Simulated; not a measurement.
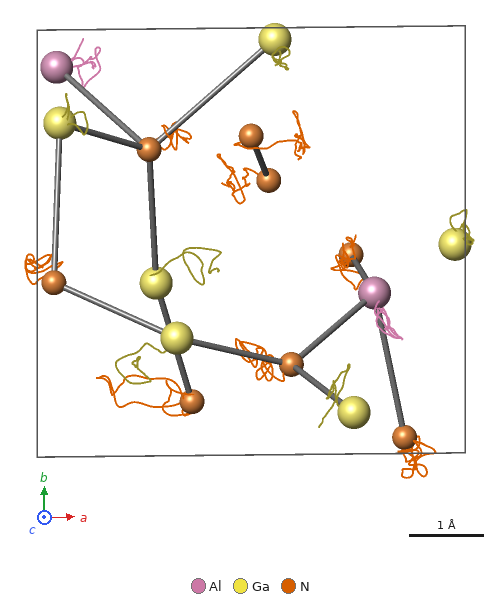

Molecular dynamics of an amorphous cell of composition AlGa3N4 (16 atoms in the cell), 400 fs long. It starts from the last geometry of an earlier run, with fresh velocities. Lines trace each atom's path, in the colour of its element; spheres stand at the starting positions. Seen along the c axis in the simulation cell.

All numbers below come from DFT PBEsol, scalar-relativistic, plane waves, PAW. Run with plane-wave cutoff 420 eV; k-point mesh 1 × 1 × 1; Fermi-Dirac smearing 0.131 eV; volume 1.12 times that of the reference cell; set temperature 1520 K; time step 2 fs.

What do the traces tell about the motion?

Root-mean-square distances from the starting positions over the second half, with the common drift of all atoms taken out: N 0.66 Å, Ga 0.59 Å, Al 0.47 Å. Against the typical shortest distance between atoms in the first frame, about 1.7 Å these are large excursions, but over 400 fs one can't yet tell strong vibration from the start of diffusion. Over the second half the temperature averages 1475 K (spread ±308 K). The potential energy in the second half lies on average 279 meV per atom below the first frame. The mean pressure there is 3.6 GPa.

Limits of the set-up: the periodic images lie only 5.8 Å apart, so the values are limited by the cell's size.

Cost: 99 s on 2 threads of AMD EPYC 7R13 Processor (Zen 3), on a shared host, peak memory 0.41 GiB.
